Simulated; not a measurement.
## Run report: SnS, geometry relaxation

- system: SnS (2 atoms in the cell)
- method: DFT, PBE, all-electron LAPW, scalar-relativistic, no spin polarisation

It belongs to a series of runs on one base structure; here: rocksalt relaxed under pressure, LAPW. Figures and captions count atoms from 1; the log counts them from 0 in places.

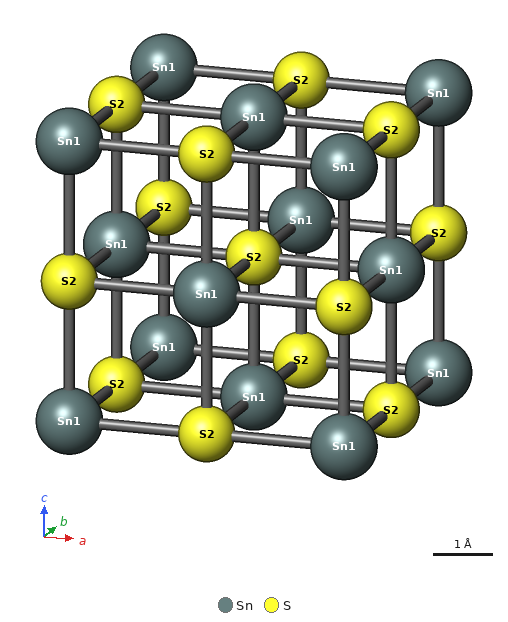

Fig. 1: The starting structure (ball-and-stick view of the cell 4 times as large as that of the calculation, set on its symmetry axes, seen slightly off an axis; atoms are numbered from 1 in the order of the input). Near neighbours in the crystal (not all of them lie inside the picture): Sn has 6 S at 2.49 Å; S has 6 Sn at 2.49 Å.

Results in brief:

| quantity | value |
| --- | --- |
| outcome | converged |
| space group (tolerance 0.01 Å) | Fm-3m (225) |
| electrons in bands (core shells apart) | 36 |
| free energy | −178950.2782 eV |
| Fermi energy | 20.193 eV |
| pressure | 66.98 GPa |
| final volume | 30.99 Å³ |
| largest force (length of the vector) at the end | under 0.001 eV/Å |
| final cell | a = 3.526 Å, b = 3.526 Å, c = 3.526 Å, α = 60.00°, β = 60.00°, γ = 60.00° |
| hardware | 1 thread of Arm Neoverse V1, 24 GiB of memory available, shared host |
| wall time | 52 s |
| peak memory | 0.57 GiB |

Remarks:

The cell was relaxed to the target pressure of the input; what is minimised is then the enthalpy E + pV.

Input file:
```yaml
crystal:
  lattice:
    - [0.0, 2.4929717477, 2.4929717477]
    - [2.4929717477, 0.0, 2.4929717477]
    - [2.4929717477, 2.4929717477, 0.0]
  atoms:
    - { symbol: Sn, position: [0.0, 0.0, 0.0] }
    - { symbol: S, position: [0.5, 0.5, 0.5] }
kpoints:
  mp_grid: { grid: [16, 16, 16] }
scf:
  occupations: { method: fermi_dirac, width: 0.08 }
hamiltonian:
  xc: pbe
  pseudopotentials: { kind: all_electron, lapw: { basis_error: 0.0005 } }
output:
  forces: true
  stress: true
  eigenvalues: true
relax:
  f_tol: 0.005
  max_steps: 12
  cell: { p_target: 67.0, stress_tol: 0.034 }
```

Command:
```bash
dft run input.yaml --threads 1 --pin off --max-ram 3584MiB --backend cpu --events-out ev --progress --plain --runs-dir out
```

What the program printed:
```
The last accepted step is kept in [file] (removed where the run ends without a failure and the disk answers)
LAPW: plane waves up to 8.802 Å⁻¹, error target 5.0e-4 eV per atom; small_component_spin mean_spin; S in spheres of 1.055 Å, 14 of its electrons in bands, Dirac shells []; Sn in spheres of 1.363 Å, 22 of its electrons in bands, Dirac shells [] (how accurate: hamiltonian.pseudopotentials.lapw.basis_error, Limitations)
Engine: dft, aarch64-unknown-linux-gnu
Pseudopotentials: kind: all_electron
Pseudopotential: Sn, LAPW, valence charge 22, lapw/all_electron/scalar/gaussian/Sn, Koelling and Harmon's equation, gaussian nucleus
Pseudopotential: S, LAPW, valence charge 14, lapw/all_electron/scalar/gaussian/S, Koelling and Harmon's equation, gaussian nucleus
Functional definition: PBE
  parameter kappa = 0.804
  parameter beta = 0.06672455060314922
  exchange = pbe_x(kappa = kappa, mu = beta*pi^2/3)
  correlation = pbe_c(beta = beta)
Crystal: 2 atoms, lattice volume = 30.987 Å³
Basis set: ecut = 295.14651099569085 eV, 339 PW (Γ), exchange–correlation at level 2
Bands: 22, of which v1, the nominal top of the filled ones, is band 18 counted from 1 (17 counted from 0)
Symmetry: 48 space group operations
Space group: Fm-3m (ITA 225), of the structure as read, at distance tolerance 3.1e-5 Å
k-points: 145 of 4096
Non-local potential: Sn, projectors of the file, none
Non-local potential: S, projectors of the file, none
Initial density: superposition of atomic densities (chi_scale 0.1, normalization cell, long waves kept (reshape's long-wave potential 0.00 eV rms))
Initial wavefunctions: plane waves of lowest kinetic energy (no species holds an atomic orbital)
Functional: x = pbe(κ = 0.804, μ = 0.2195149727645171), c = pbe(β = 0.06672455060314922)
iter 1 solved again at ethr=1.56e-3 eV; its pass at ethr=1.00e-1 eV (dr2=5.61e-1 eV) is discarded
SCF iter   1: F=—  HF=-178950.464569 eV  |F-HF|=—  |Δ(HF+E_count)|=         —  Δρ=3.52e-2  dr2=5.62e-1  ethr=1.56e-3  ⟨swp⟩=2.0  Hψ=22083  notcnv=0
preconditioner: auto → Kerker (q_TF=auto, 2.797 Å⁻¹)  [metal: Δε(μ)=0.087 eV  Ē_g=19.208 eV  σ=0.080 eV  W_gap=0.26  n_scr=14 (ndim 8)  ℏωp=29.8 eV  f_vac=0.000  D(μ)=0.44/eV (n_scr^D=0)]
SCF iter   2: F=—  HF=-178950.320204 eV  |F-HF|=—  |Δ(HF+E_count)|=   1.44e-1  Δρ=2.10e-2  dr2=1.94e-1  ethr=1.56e-3  ⟨swp⟩=2.0  Hψ=9280  notcnv=0
SCF iter   3: F=—  HF=-178950.280375 eV  |F-HF|=—  |Δ(HF+E_count)|=   3.98e-2  Δρ=8.69e-3  dr2=3.29e-2  ethr=5.38e-4  ⟨swp⟩=2.0  Hψ=9281  notcnv=0
iter 4 solved again at ethr=2.51e-6 eV; its pass at ethr=9.13e-5 eV (dr2=9.03e-4 eV) is discarded
SCF iter   4: F=—  HF=-178950.280524 eV  |F-HF|=—  |Δ(HF+E_count)|=         —  Δρ=1.75e-3  dr2=8.99e-4  ethr=2.51e-6  ⟨swp⟩=2.0  Hψ=15754  notcnv=0
the basis was enlarged: its passes take 154.2 KiB over the memory plan, 1 of 1 planned eigensolver slots
SCF iter   5: F=—  HF=-178950.278069 eV  |F-HF|=—  |Δ(HF+E_count)|=   2.45e-3  Δρ=7.51e-4  dr2=1.37e-4  ethr=2.50e-6  ⟨swp⟩=2.0  Hψ=8739  notcnv=0
SCF iter   6: F=—  HF=-178950.278174 eV  |F-HF|=—  |Δ(HF+E_count)|=   1.05e-4  Δρ=3.16e-4  dr2=3.19e-5  ethr=3.79e-7  ⟨swp⟩=2.9  Hψ=9068  notcnv=0
SCF iter   7: F=—  HF=-178950.278202 eV  |F-HF|=—  |Δ(HF+E_count)|=   2.79e-5  Δρ=6.65e-5  dr2=1.96e-6  ethr=8.86e-8  ⟨swp⟩=3.0  Hψ=9405  notcnv=0
SCF iter   8: F=—  HF=-178950.278202 eV  |F-HF|=—  |Δ(HF+E_count)|=   5.85e-8  Δρ=2.39e-5  dr2=2.26e-7  ethr=5.45e-9  ⟨swp⟩=2.3  Hψ=8789  notcnv=0
SCF iter   9: F=-178950.278202 eV  HF=-178950.278202 eV  |F-HF|=7.57e-10  |Δ(HF+E_count)|=   2.91e-9  Δρ=4.74e-6  dr2=4.86e-9  ethr=6.28e-10  ⟨swp⟩=2.4  Hψ=8804  notcnv=0
SCF 1 converged in 9 iterations: F = -178950.278202 eV  dr2 = 4.86e-9
relax step   1: F+E_penalty+E_count = -178950.27820236 eV  Δ(F+E_penalty+E_count) = +0.000e0 eV  max|allowed force component| = 9.861e-31 eV/Å  Δτ_max = 0.0000 Å  P = +66.976 GPa  Ω = 30.987 Å³  (9 SCF iters, accepted)
Initial density: handed on by an earlier stage of this run
Initial wavefunctions: those handed on with the density
iter 1 solved again at ethr=8.85e-12 eV; its pass at ethr=1.00e-1 eV (dr2=3.19e-9 eV) is discarded
SCF iter   1: F=—  HF=-178950.278202 eV  |F-HF|=—  |Δ(HF+E_count)|=         —  Δρ=4.26e-6  dr2=3.72e-9  ethr=8.85e-12  ⟨swp⟩=6.2  Hψ=17370  notcnv=0  reapply=6
preconditioner: auto → Kerker (q_TF=auto, 2.797 Å⁻¹)  [metal: Δε(μ)=0.086 eV  Ē_g=19.461 eV  σ=0.080 eV  W_gap=0.26  n_scr=14 (ndim 8)  ℏωp=29.8 eV  f_vac=0.000  D(μ)=0.45/eV (n_scr^D=0)]
SCF iter   2: F=-178950.278202 eV  HF=-178950.278202 eV  |F-HF|=2.71e-9  |Δ(HF+E_count)|=   4.66e-8  Δρ=2.74e-6  dr2=1.24e-9  ethr=8.85e-12  ⟨swp⟩=2.8  Hψ=8934  notcnv=0
SCF 2 converged in 2 iterations: F = -178950.278202 eV  dr2 = 1.24e-9
relax step   2: F+E_penalty+E_count = -178950.27820237 eV  Δ(F+E_penalty+E_count) = -4.045e-9 eV  max|allowed force component| = 7.231e-31 eV/Å  Δτ_max = 0.0000 Å  P = +66.976 GPa  Ω = 30.987 Å³  stress off target by 2.36e-2 GPa  SCF on the basis re-selected at this cell (its energy is not comparable with the rows above)  (2 SCF iters)
```

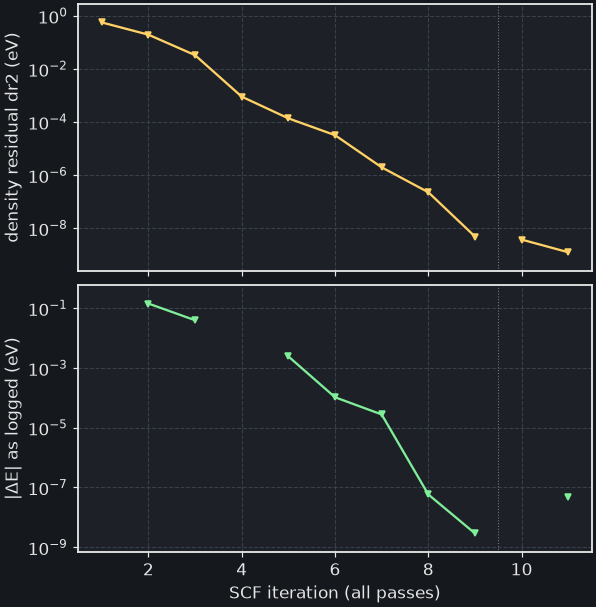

Fig. 2: Convergence of the self-consistent field: density residual dr2 and size of the energy change against the SCF iteration. The dotted lines part the SCF passes of the relaxation: geometry steps, rejected trials and re-solves on a re-selected basis. The passes take 9 and 2 iterations.

```
basis re-selected at this cell: Δ(F+E_penalty+E_count) = -4.045e-9 eV, ΔP = +0.000 GPa vs the last step (what re-selecting the basis moved, after the strain that the cell walked since its last selection, with what the two solves' SCF thresholds leave and, on support functions, any second-order correction that the steps lacked; it is no measure of the basis error at this ecutwfc). This SCF's stress stands 2.36e-2 GPa from its target on what of the cell is left free (relax.cell.stress_tol is 3.40e-2 GPa) and its largest allowed force component is 7.23e-31 eV/Å (relax.f_tol is 5.00e-3 eV/Å): within both
SCF converged after 2 iterations
Free energy (F): -178950.278202 eV
Harris-Foulkes:  -178950.278202 eV  (|F-HF|=2.71e-9)
Internal energy: -178950.268199 eV  (E = F + TS)
E sigma→0 (E₀):  -178950.273201 eV
Entropy (-TS):   -0.010003 eV (-5.001 meV/atom)
Fermi energy:    20.192884 eV
--- Per-component energies (eV) ---
  E_band       = -1689.862253
  E_kinetic    = 187729.491666
  E_xc         = -5203.378097
  E_electrostatic = -361476.381768  (all electrons and nuclei)
  E_smearing   = -0.010003  (= −TS)
  E_closure    = 0.000000  (closes the sum)
  E_atoms      = -178944.192787  (free atoms, spherical and without spin; not in F)
  Σ components = -178950.278202   (vs F -178950.278202, Δ=0.00e0)
  Basis errors (estimates in eV, not in F): energy 2.0e-4 per atom: plane waves 1.8e-4 (1.0e-4 summed), levels above the bands 1.8e-32, relativity 1.3e-8, radial functions 1.9e-5, core shells 1.0e-7; eigenvalues (radial functions only) 3.8e-7; not estimated: angular momenta, meshes, grids; target (lapw.basis_error) 5.0e-4; muffin-tin radii S 1.055 Å, Sn 1.363 Å
--- Forces (eV/Å), atoms counted from 1 ---
  atom   1  Sn     0.00000000     0.00000000    -0.00000000
  atom   2  S      0.00000000     0.00000000    -0.00000000
  max |Σ_I F_I| component: 2.96e-30 eV/Å
--- Stress (GPa, compression-positive) ---
       66.976366       0.000000      -0.000000
        0.000000      66.976366      -0.000000
       -0.000000      -0.000000      66.976366
  P = ⅓ Tr σ = 66.9764 GPa (669.764 kbar)
--- Band table (eV; the first three rows and the last of 145) ---
  k-point 0: bands = ["-187.4733", "-132.2406", "-132.2406", "-132.2406", "-110.2208", "-66.0323", "-66.0323", "-66.0323", "-2.4673", "-2.4673", "-2.4463", "-2.4463", "-2.4463", "1.3276", "15.4087", "15.4087", "15.4087", "17.3337", "24.6800", "24.6800", "24.6800", "26.9410"]
  k-point 1: bands = ["-187.4733", "-132.2406", "-132.2406", "-132.2406", "-110.2208", "-66.0323", "-66.0323", "-66.0323", "-2.4695", "-2.4695", "-2.4463", "-2.4431", "-2.4431", "1.3870", "14.7847", "15.4201", "15.4201", "17.8826", "24.2453", "24.6683", "24.6683", "26.1557"]
  k-point 2: bands = ["-187.4733", "-132.2406", "-132.2406", "-132.2406", "-110.2208", "-66.0325", "-66.0323", "-66.0323", "-2.4772", "-2.4772", "-2.4464", "-2.4322", "-2.4322", "1.5640", "13.6514", "15.4554", "15.4554", "18.7581", "23.5370", "24.2566", "24.2566", "25.6809"]
  k-point 144: bands = ["-187.4733", "-132.2406", "-132.2406", "-132.2406", "-110.2207", "-66.0334", "-66.0334", "-66.0330", "-2.7258", "-2.4702", "-2.4125", "-2.4125", "-2.2965", "5.2102", "10.6429", "11.1867", "11.1867", "19.1284", "21.9688", "24.0348", "24.0348", "30.0774"]
--- Relaxed structure (1 steps of the walk, 1 accepted, 1 SCFs on fresh bases) ---
  F+E_penalty+E_count = -178950.27820237 eV   max|allowed force component| = 7.231e-31 eV/Å   (the final SCF, on the basis selected at the relaxed cell)
  cell:  # Å, volume = 30.9872 Å³
    - [0.0, 2.4929717477, 2.4929717477]
    - [2.4929717477, 0.0, 2.4929717477]
    - [2.4929717477, 2.4929717477, 0.0]
  atoms:
    - { symbol: Sn, position: [0.0, 0.0, 0.0] }
    - { symbol: S, position: [0.5, 0.5, 0.5] }
```

Trajectory as extended XYZ (Å, eV, eV/Å), 2 frames, from step=1 to step=2:
```
2
Lattice="0.0000 2.4930 2.4930 2.4930 0.0000 2.4930 2.4930 2.4930 0.0000" Properties=species:S:1:pos:R:3:forces:R:3 step=1 energy=-178950.27820 pressure_GPa=66.98
Sn    0.0000    0.0000    0.0000    0.0000   0.0000   0.0000
S     2.4930    2.4930    2.4930    0.0000   0.0000   0.0000
2
Lattice="0.0000 2.4930 2.4930 2.4930 0.0000 2.4930 2.4930 2.4930 0.0000" Properties=species:S:1:pos:R:3:forces:R:3 step=2 energy=-178950.27820 pressure_GPa=66.98
Sn    0.0000    0.0000    0.0000    0.0000   0.0000   0.0000
S     2.4930    2.4930    2.4930    0.0000   0.0000   0.0000
```
